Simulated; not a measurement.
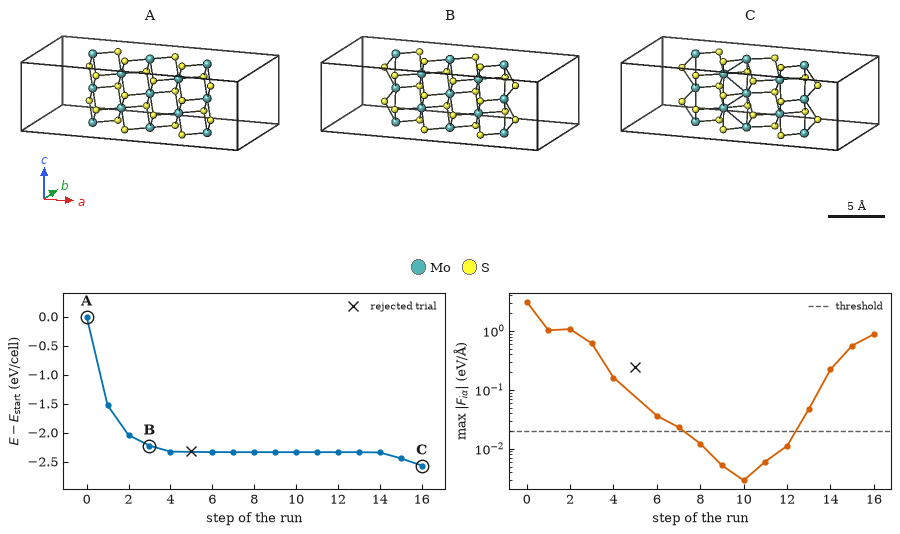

Frames of a relaxation of a wire of composition MoS2, marked on the history of the run. Style: ball-and-stick. Shown: the 2 repeat of the cell, with the vacuum cut short (origin shifted), slightly off an axis.

Case: zigzag ribbon, 5 formula units a period, edge spins opposed.

Method: DFT PBE, scalar-relativistic, plane waves, PAW. (plane-wave cutoff 420 eV; k-point mesh 1 × 1 × 28; occupations gaussian; smearing width 0.05 eV; collinear spin; cell relaxed at fixed a, b, alpha, beta, gamma; force threshold 0.02 eV/Å; at most 45 steps)

Describe the path.

The run was cut off at its time limit before the relaxation converged, so the last structure is only a point on the way. After 15 accepted moves (16 points after the start) the energy has fallen by 2.567 eV per cell of the calculation. Largest force component: 3.1 eV/Å at the start, 0.88 eV/Å at the end. The line search rejected the trial step at point 5 of the run, counted from 0. The atom that moves furthest relative to the centre of the atoms is an S atom (0.74 Å). By element the largest moves are S 0.74 Å, Mo 0.36 Å. Along the periodic axis the drawn cell goes c 6.386 → 6.330 Å (−0.9 %). Among the contacts that change: Mo–Mo 3.193 → 2.750 Å, Mo–Mo 3.193 → 2.895 Å, Mo–S 2.430 → 2.254 Å, Mo–S 2.430 → 2.599 Å. Bond angles that change, for instance: S–Mo–S 180.0° → 146.1°, S–Mo–S 180.0° → 147.6°, S–Mo–S 82.1° → 109.3°. The program noted that the starting moments weren't kept. Cost: 39 min on 4 threads of Intel(R) Xeon(R) Platinum 8259CL CPU @ 2.50GHz (Skylake/Cascade Lake), on a shared host, peak memory 3.1 GiB. From step 0 to 3: S atoms move most (0.50 Å), energy −2.224 eV per cell of the calculation. From step 3 to 16: a Mo atom moves most (0.34 Å), energy −0.343 eV per cell of the calculation.

```csv
step,"E − E(0), meV/atom","largest force component, eV/Å",note
0,0.00,3.1382,
1,-101.93,1.0273,
2,-136.16,1.0738,
3,-148.24,0.6156,
4,-155.16,0.1620,
5,-154.62,0.2479,rejected
6,-155.73,0.0364,
7,-155.76,0.0232,
8,-155.77,0.0122,
9,-155.77,0.0052,
10,-155.77,0.0029,
11,-155.77,0.0061,
12,-155.77,0.0112,
13,-155.79,0.0470,
14,-156.13,0.2225,
15,-162.82,0.5637,
16,-171.10,0.8798,
```
